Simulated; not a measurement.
**Run report: TiO2, single-point calculation (part 2 of 2)**

The same run, continued: TiO2 (P4₂/mnm, 6 atoms in the cell); DFT, HSE06, plane waves, PAW, no spin polarisation; cutoff 420 eV, 4×4×4 k-mesh, fixed occupations. The structure was built on a prototype by a generator. The geometry comes from this level: r2SCAN.

Geometry of the input (Å; fractional positions):
```
4.5969  0.0000  0.0000
0.0000  4.5969  0.0000
0.0000  0.0000  2.9535
Ti 0.0000  0.0000  0.0000
Ti 0.5000  0.5000  0.5000
O  0.3046  0.3046  0.0000
O  0.1954  0.8046  0.5000
O  0.8046  0.1954  0.5000
O  0.6954  0.6954  0.0000
```

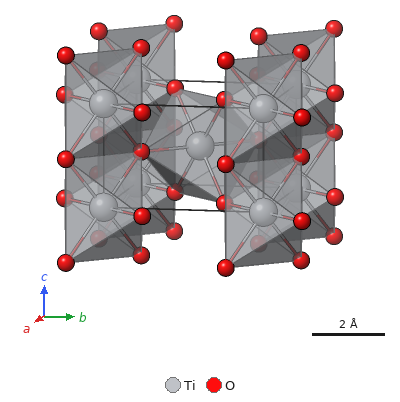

**Figure 1.** The structure as given in the input (polyhedral view of the cell of the calculation, seen slightly off an axis; polyhedra are completed across the faces of the cell).

### Output, continued
```
--- Stress (GPa, compression-positive) ---
       -2.675443       0.000000       0.000000
        0.000000      -2.675443       0.000000
        0.000000       0.000000      -2.921308
  P = ⅓ Tr σ = -2.7574 GPa (-27.574 kbar)
--- Band table (eV; the first three rows and the last of 18) ---
  k-point 0: bands = ["-53.0195", "-53.0014", "-27.6951", "-27.6951", "-27.5151", "-27.5151", "-27.4653", "-27.4210", "-11.7782", "-10.5291", "-9.7168", "-9.7168", "1.8790", "2.3584", "2.8575", "3.9863", "3.9863", "5.3651", "5.3651", "5.9954", "7.4395", "7.7485", "7.7485", "8.1912", "11.5760", "11.8877", "12.1815", "12.2728", "12.2728"]
  k-point 1: bands = ["-52.9955", "-52.9826", "-27.7083", "-27.6798", "-27.6288", "-27.6288", "-27.5058", "-27.5058", "-11.1470", "-10.2076", "-10.0019", "-10.0019", "2.7456", "2.9771", "3.6441", "3.6905", "3.6905", "4.5247", "5.5468", "6.2085", "6.2085", "6.6527", "6.6527", "7.6950", "11.9764", "12.3166", "12.6586", "12.9024", "12.9024"]
  k-point 2: bands = ["-52.9676", "-52.9676", "-27.9355", "-27.9355", "-27.5377", "-27.5377", "-27.5202", "-27.5202", "-10.2840", "-10.2840", "-10.1888", "-10.1888", "3.2623", "3.2623", "4.1970", "4.1970", "4.2009", "4.2009", "5.1702", "5.1702", "5.6911", "5.6911", "6.5928", "6.5928", "12.7517", "12.7517", "13.1053", "13.1053", "13.5255"]
  k-point 17: bands = ["-52.9675", "-52.9675", "-27.9348", "-27.9348", "-27.5402", "-27.5402", "-27.5210", "-27.5210", "-10.3808", "-10.3808", "-10.0676", "-10.0676", "3.0539", "3.0539", "3.1464", "3.1464", "4.3261", "4.3261", "5.2017", "5.2017", "6.8350", "6.8350", "7.4402", "7.4402", "12.3514", "12.3514", "13.0424", "13.0424", "13.1709"]
```

### File bands.tsv
```
# k_distance	band_0	band_1	band_2	band_3	band_4	band_5	band_6	band_7	band_8	band_9	band_10	band_11	band_12	band_13	band_14	band_15	band_16	band_17	band_18	band_19	band_20	band_21	band_22	band_23	band_24	band_25	band_26	band_27	band_28
# fermi_ev = 8.191154
# lock_threshold_ev = 1e-6
# [0, 0, 0] at k_distance = 0.000000
# [0, 0.5, 0] at k_distance = 0.683422
# [0.5, 0.5, 0] at k_distance = 1.366845
# [0, 0, 0.5] at k_distance = 2.804052
# [0, 0.5, 0.5] at k_distance = 3.487474
# [0.5, 0.5, 0.5] at k_distance = 4.170897
# levels_relative_to = fermi_ev
# free_energy_ev = -7275.812175
# largest_residual_norms_ev = 9.918e-5 9.922e-5 2.328e-4 2.329e-4 2.627e-4 2.629e-4 2.299e-4 2.300e-4 9.167e-4 1.044e-3 5.103e-4 5.103e-4 1.706e-3 1.706e-3 1.587e-3 1.587e-3 1.612e-3 1.651e-3 1.652e-3 1.297e-3 1.127e-3 1.145e-3 1.312e-3 1.312e-3 1.166e-3 1.169e-3 1.632e-3 1.633e-3 1.425e-3
0.000000	-61.210691	-61.192540	-35.886247	-35.886247	-35.706268	-35.706268	-35.656422	-35.612192	-19.969338	-18.720219	-17.907978	-17.907978	-6.312108	-5.832711	-5.333691	-4.204897	-4.204897	-2.826068	-2.826068	-2.195795	-0.751665	-0.442702	-0.442702	0.000000	3.384828	3.696583	3.990331	4.081627	4.081627
0.683422	-61.201583	-61.201583	-35.826230	-35.826230	-35.770197	-35.770197	-35.634252	-35.634252	-19.174397	-19.174397	-18.165030	-18.165030	-5.352663	-5.352663	-4.142224	-4.142224	-3.495288	-3.495288	-3.293337	-3.293337	-1.753778	-1.753778	-0.812351	-0.812351	4.120737	4.120737	4.660787	4.660787	5.258696
1.366845	-61.201542	-61.201542	-35.902521	-35.902521	-35.694200	-35.694200	-35.634309	-35.634309	-19.259339	-19.259339	-18.044918	-18.044918	-6.055348	-6.055348	-4.278895	-4.278895	-3.119003	-3.119003	-2.339696	-2.339696	-1.437487	-1.437487	-1.130314	-1.130314	3.406443	3.406443	4.108868	4.108868	5.539552
2.804052	-61.158757	-61.158757	-36.126692	-36.126692	-35.728874	-35.728874	-35.711343	-35.711343	-18.475153	-18.475153	-18.379928	-18.379928	-4.928829	-4.928829	-3.994187	-3.994187	-3.990221	-3.990221	-3.020941	-3.020941	-2.500102	-2.500102	-1.598350	-1.598350	4.560507	4.560507	4.914187	4.914187	5.334309
3.487474	-61.158737	-61.158737	-36.138543	-36.138543	-35.719156	-35.719156	-35.709041	-35.709041	-18.812066	-18.812066	-18.013118	-18.013118	-5.514953	-5.514953	-4.362670	-4.362670	-3.615217	-3.615217	-2.624751	-2.624751	-2.216357	-2.216357	-1.121095	-1.121095	3.418205	3.418205	4.953314	4.953314	5.609936
4.170897	-61.158674	-61.158674	-36.125992	-36.125992	-35.731385	-35.731385	-35.712188	-35.712188	-18.571956	-18.571956	-18.258722	-18.258722	-5.137269	-5.137269	-5.044770	-5.044770	-3.865077	-3.865077	-2.989490	-2.989489	-1.356166	-1.356166	-0.750946	-0.750946	4.160283	4.160283	4.851258	4.851258	4.979793
```

### File rho_z.tsv
```
# z_ang	rho[e/angstrom^3]
# format = dft-planar-average/11
# lattice	4.596853483	0.000000000	0.000000000
# lattice	0.000000000	4.596853483	0.000000000
# lattice	0.000000000	0.000000000	2.953491283
# sites	6
# site	22	0.000000000	0.000000000	0.000000000
# site	22	2.298426741	2.298426741	1.476745642
# site	8	1.400400254	1.400400254	0.000000000
# site	8	0.898026488	3.698826995	1.476745642
# site	8	3.698826995	0.898026488	1.476745642
# site	8	3.196453229	3.196453229	0.000000000
0.000000	1.169261e0
0.147675	1.094365e0
0.295349	8.923147e-1
0.443024	6.405808e-1
0.590698	4.458109e-1
0.738373	3.756201e-1
0.886047	4.458109e-1
1.033722	6.405808e-1
1.181397	8.923147e-1
1.329071	1.094365e0
1.476746	1.169261e0
1.624420	1.094365e0
1.772095	8.923147e-1
1.919769	6.405808e-1
2.067444	4.458109e-1
2.215118	3.756201e-1
2.362793	4.458109e-1
2.510468	6.405808e-1
2.658142	8.923147e-1
2.805817	1.094365e0
```

### File v_z.tsv
```
# z_ang	v_es[eV]	v_tot[eV]
# format = dft-planar-average/11
# xc	hse06
# density_cutoff_ev	1680
# datasets	Ti=:simpson_from_first_knot:soft:fock:shift=0	O=:simpson_from_first_knot:soft:fock:shift=0
# lattice	4.596853483	0.000000000	0.000000000
# lattice	0.000000000	4.596853483	0.000000000
# lattice	0.000000000	0.000000000	2.953491283
# sites	6
# site	22	0.000000000	0.000000000	0.000000000
# site	22	2.298426741	2.298426741	1.476745642
# site	8	1.400400254	1.400400254	0.000000000
# site	8	0.898026488	3.698826995	1.476745642
# site	8	3.698826995	0.898026488	1.476745642
# site	8	3.196453229	3.196453229	0.000000000
0.000000	2.130557e0	-7.587719e0
0.147675	2.619791e0	-6.949364e0
0.295349	3.943460e0	-5.387015e0
0.443024	5.716976e0	-3.311275e0
0.590698	7.513472e0	-1.151711e0
0.738373	8.401254e0	-1.135276e-1
0.886047	7.513472e0	-1.151711e0
1.033722	5.716976e0	-3.311275e0
1.181397	3.943460e0	-5.387015e0
1.329071	2.619791e0	-6.949364e0
1.476746	2.130557e0	-7.587719e0
1.624420	2.619791e0	-6.949364e0
1.772095	3.943460e0	-5.387015e0
1.919769	5.716976e0	-3.311275e0
2.067444	7.513472e0	-1.151711e0
2.215118	8.401254e0	-1.135276e-1
2.362793	7.513472e0	-1.151711e0
2.510468	5.716976e0	-3.311275e0
2.658142	3.943460e0	-5.387015e0
2.805817	2.619791e0	-6.949364e0
```

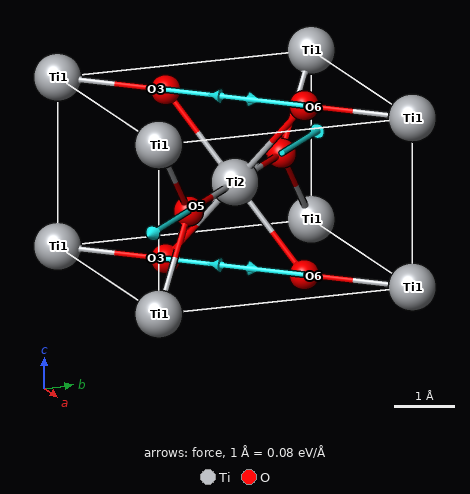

**Figure 2.** Forces on the atoms as teal arrows (ball-and-stick view of the cell of the calculation, seen slightly off an axis; atoms are numbered from 1 in the order of the input). The largest act on all 4 O atoms (0.14 eV/Å). The geometry is not a stationary point of this energy.

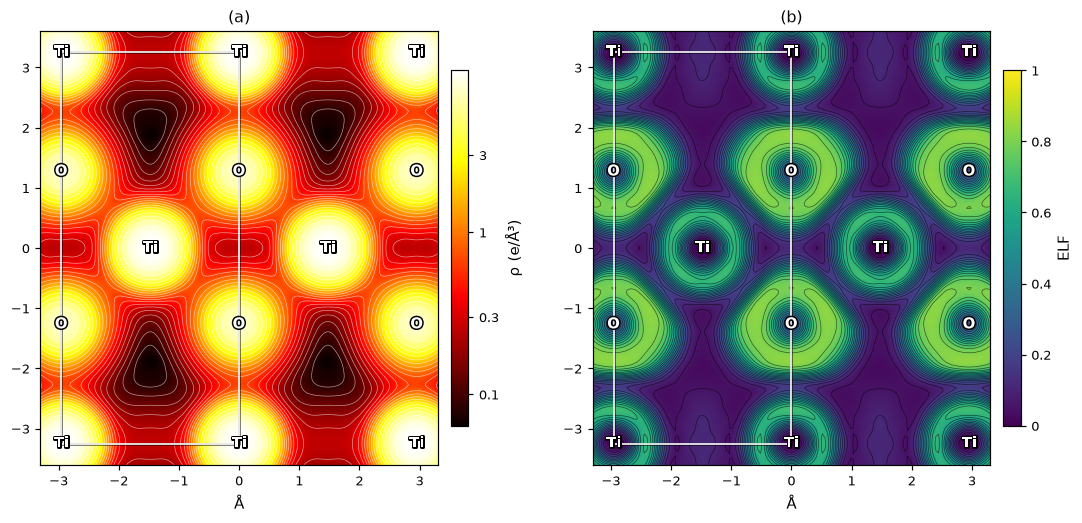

**Figure 3.** (a) valence electron density; (b) electron localisation function on the (11̄0) plane of the conventional cell. Atoms in the plane: Ti and O. Ti–O (1.95 Å): ρ at the midpoint is about 0.74 e/Å³; the ELF is about 0.20 at the midpoint. Away from the nuclei the density in this plane falls to 0.06 e/Å³ at its lowest. The strong features right at Ti lie inside the PAW spheres (semicore, d or f shells) and say nothing about bonding. The plotted fields are those of the smooth pseudo-waves, so they aren't physical inside the PAW spheres.

### Key numbers

```csv
quantity,value
outcome,converged
space group (tolerance 0.01 Å),P4₂/mnm (136)
electrons treated,48
free energy,−7275.8122 eV
Fermi energy,8.191 eV
gap on the k-point mesh,3.38 eV
pressure,−2.76 GPa
largest force (length of the vector),0.142 eV/Å
wall time,34 s (CPU time 2 min)
peak memory,1.2 GiB
```

### Notes

The program warns: the exchange loop's threshold is looser than advised for the stress; the SCF threshold is looser than advised for the printed stress.

Hardware used: 4 threads of Arm Neoverse V1. The host was shared with other jobs. The program was a development build.
